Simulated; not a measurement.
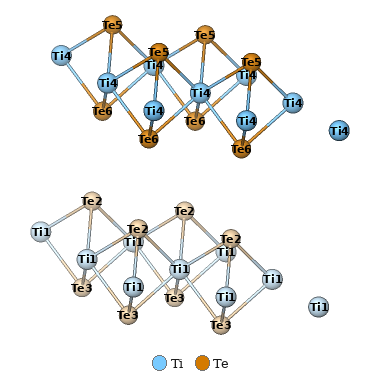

The system is a bilayer of two TiTe₂ sheets of the 1H type (6 atoms in the cell); the picture shows the structure at the first grid point; the lower layer is drawn fainter. The upper layer of a bilayer is slid over the lower one; relaxed at each slide: nothing; the origin of the map has Te6 above Te2; the distance between the facing planes is held at 3.73 Å. Places are given modulo a cell vector. The map is drawn in real space over the plane of the slide. Grid: 6 × 6 points; 7 points were computed and 29 follow by symmetry. Energies are in mJ/m², from the lowest grid point. At a held distance the lowest stacking need not be the one that binds best once the distance relaxes. Theory: DFT PBE+D3(BJ), scalar-relativistic, plane waves, PAW. Settings: cutoff 420 eV, k-mesh 9×9×1, gaussian smearing 0.05 eV, no spin polarisation.

Its coordinates:

```
CELL_PARAMETERS angstrom
3.68709 0.00000 0.00000
-1.84354 3.19311 0.00000
0.00000 0.00000 24.66762
ATOMIC_POSITIONS crystal
Ti 0.00000 0.00000 0.25507
Te 0.33333 0.66665 0.32771
Te 0.33333 0.66665 0.18243
Ti 0.00000 0.00000 0.55156
Te 0.33333 0.66665 0.62420
Te 0.33333 0.66665 0.47892
```

Range: slide of the upper layer along the first cell vector from 0.000 to 0.833; slide of the upper layer along the second cell vector from 0.000 to 0.833.

> Predict the map.

The lowest grid point is at (2/6, 4/6) of the cell vectors; the map holds 2 wells of about this depth. The highest grid point, (0/6, 0/6) of the cell vectors, lies 99 mJ/m² above the lowest. On the interpolated surface the easiest way out of the lowest well to a well of about the same depth near (4/6, 2/6) of the cell vectors passes a barrier of about 9 mJ/m². Facing atoms of the upper layer at the lowest point: Te above a hollow, the Ti behind them above Te; at the highest: Te above Te, the Ti behind them above Ti.

```csv
"second ↓, first →",0/6,1/6,2/6,3/6,4/6,5/6
5/6,76,42,10,10,42,76
4/6,30,10,0,10,30,42
3/6,9,10,10,9,10,10
2/6,30,42,30,10,0,10
1/6,76,76,42,10,10,42
0/6,99,76,30,9,30,76
```

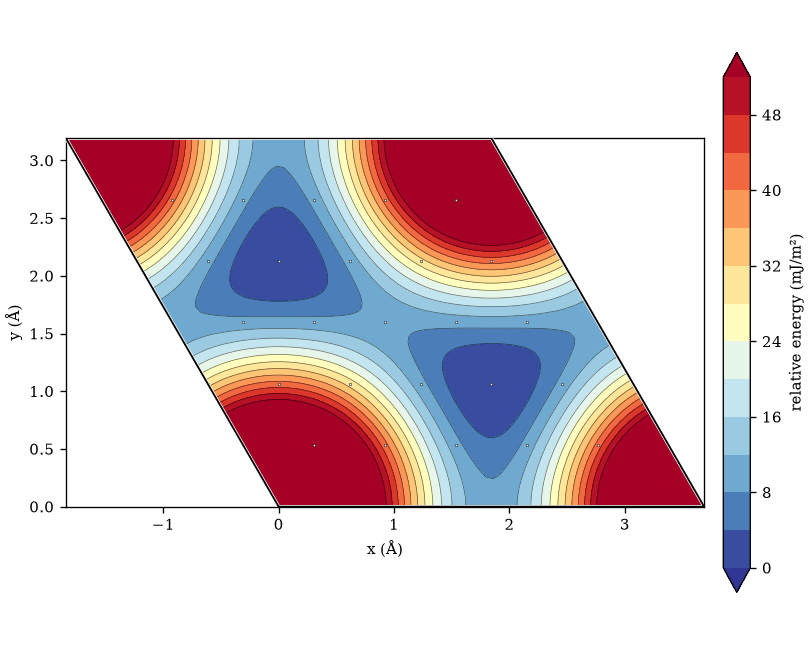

The picture shows filled contours, dots at the grid points, the outline of one cell of the plane, one colour for all values above the top of the scale. Between grid points the surface is interpolated.

Each point was launched as `dft run input.yaml --threads 1 --pin off --max-ram 3072MiB --backend cpu --events-out ev --progress --plain --runs-dir out`. The whole map (7 points run) took 4.1 min on 1 thread of Intel(R) Xeon(R) Platinum 8259CL CPU @ 2.50GHz (Skylake/Cascade Lake), with other jobs on the host.
